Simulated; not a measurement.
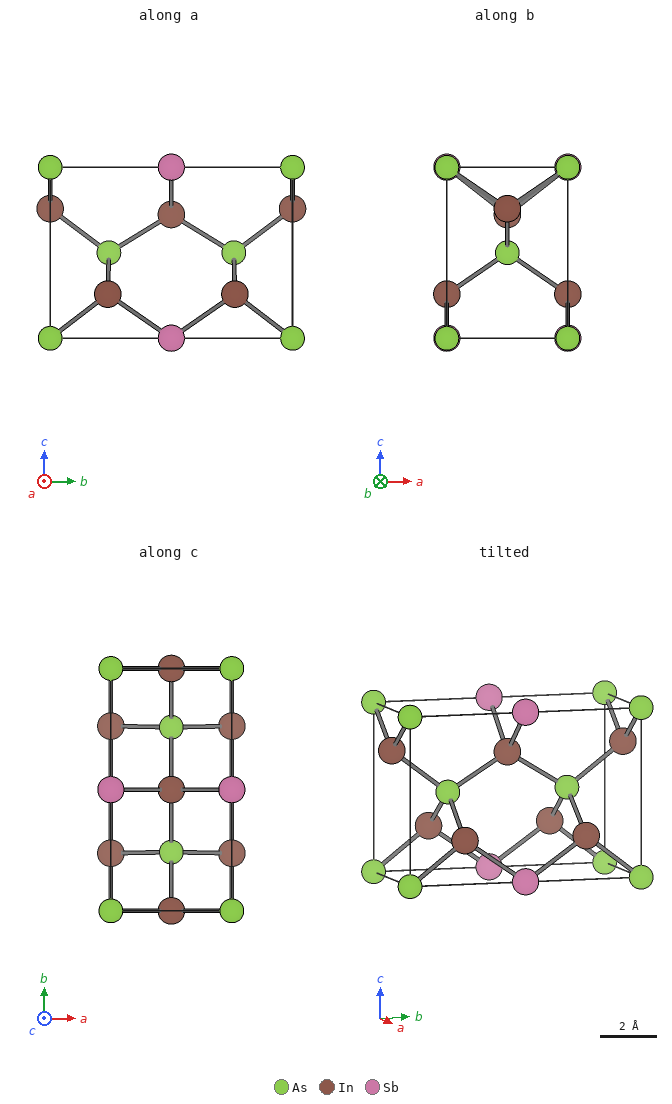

Crystal structure, ball-and-stick style, seen along the a axis, along the b axis, along the c axis and slightly off an axis. The frame is the conventional unit cell; atoms at its boundary are shown with their periodic copies.

Lattice parameters: a = 4.398 Å, b = 8.811 Å, c = 6.216 Å, α = 90.00°, β = 90.00°, γ = 90.00°. Put a along x and b in the xy plane.

> Transcribe the picture into a POSCAR file, with free fractional coordinates to two decimals.

```
As In Sb
1.0
     4.398    0.000    0.000
     0.000    8.811    0.000
     0.000    0.000    6.216
As In Sb
3 4 1
Direct
  0.50 0.24 0.50
  0.00 0.00 0.00
  0.50 0.76 0.50
  0.00 0.24 0.26
  0.50 0.00 0.76
  0.00 0.76 0.26
  0.50 0.50 0.72
  0.00 0.50 0.00
```

Provenance: a structure type filled with these elements by a generator (whether the compound takes this form wasn't checked). Earlier steps of the study, as a rule a relaxation of our own, may have changed the cell and positions, so they can lie some per cent off the listed ones. It was run through an electronic-structure code as a DFT input.
